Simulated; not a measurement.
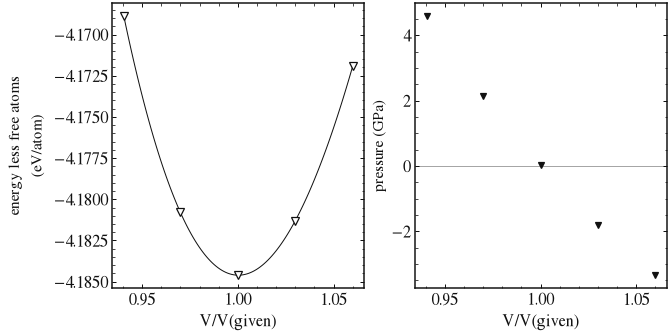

Energy less free atoms and pressure against V/V(given) for Ge, space group P6_3/mmc (No. 194).

V(given) is 19.38 Å³/atom.

A third-order Birch–Murnaghan fit gives V0 = 19.38 Å³/atom, B0 = 65.2 GPa and B′ = 4.3. The energy less free atoms is −4.1689 eV/atom at V/V(given) 0.941 and −4.1719 eV/atom at 1.060; the lowest computed point is at V/V(given) 1.000 (−4.1846 eV/atom), and no other minimum shows among the points. The pressure falls from 4.578 GPa at V/V(given) 0.941 to −3.339 GPa at 1.060, and changes sign near 1.000.

Calculation: periodic Kohn-Sham DFT of a crystal at fixed atoms, scaled to the stated factor times the given cell; pressure positive in compression, energy less spherical unpolarised free atoms. Level: PBE.

method all-electron LAPW; relativity scalar; k mesh 15×15×8; occupations Fermi–Dirac; smearing width 0.05 eV; basis error target 0.5 (meV/atom); nucleus Gaussian.

Structure:
```xyz
2
Lattice="2.9760 0.0000 0.0000 -1.4880 2.5773 0.0000 0.0000 0.0000 5.0535" Properties=species:S:1:pos:R:3 pbc="T T T"
Ge    0.0000    1.7182    1.2634
Ge    1.4880    0.8591    3.7901
```

Limits of the calculation: the atomic fractions, and in a volume scan the shape, are frozen while scaling, which makes layered, chain and framework solids too stiff.

One of the inputs:
```
crystal:
  lattice:
    - [2.9759643188, 0.0, 0.0]
    - [-1.4879821594, 2.5772607008, 0.0]
    - [0.0, 0.0, 5.053495465]
  atoms:
    - { symbol: Ge, position: [0.3333333333, 0.6666666667, 0.25] }
    - { symbol: Ge, position: [0.6666666667, 0.3333333333, 0.75] }
kpoints:
  mp_grid: { grid: [15, 15, 8] }
  band_path:
    path:
      - [0.0, 0.0, 0.0]
      - [0.5, 0.0, 0.0]
      - [0.3333333333, 0.3333333333, 0.0]
      - [0.0, 0.0, 0.0]
      - [0.0, 0.0, 0.5]
      - [0.5, 0.0, 0.5]
      - [0.3333333333, 0.3333333333, 0.5]
      - [0.0, 0.0, 0.5]
      - [0.5, 0.0, 0.5]
    npoints: 14
scf:
  occupations: { method: fermi_dirac, width: 0.05 }
hamiltonian:
  xc: pbe
  pseudopotentials: { kind: all_electron, lapw: { basis_error: 0.0005 } }
output:
  forces: true
  stress: true
  eigenvalues: true
  populations: true
  dos: { projected: true, de: 0.2, e_range: [-14, 8] }
```

Launched with:
```bash
dft run input.yaml --threads 1 --pin off --max-ram 2048MiB --backend cpu --events-out ev --progress --plain --runs-dir out
```

Timing: 5 timed runs behind this (inputs of 2 atoms) took 41 to 54 s of wall time each (median 41 s), on one thread of Arm Neoverse N1. The hosts were shared, and the program was a development build.
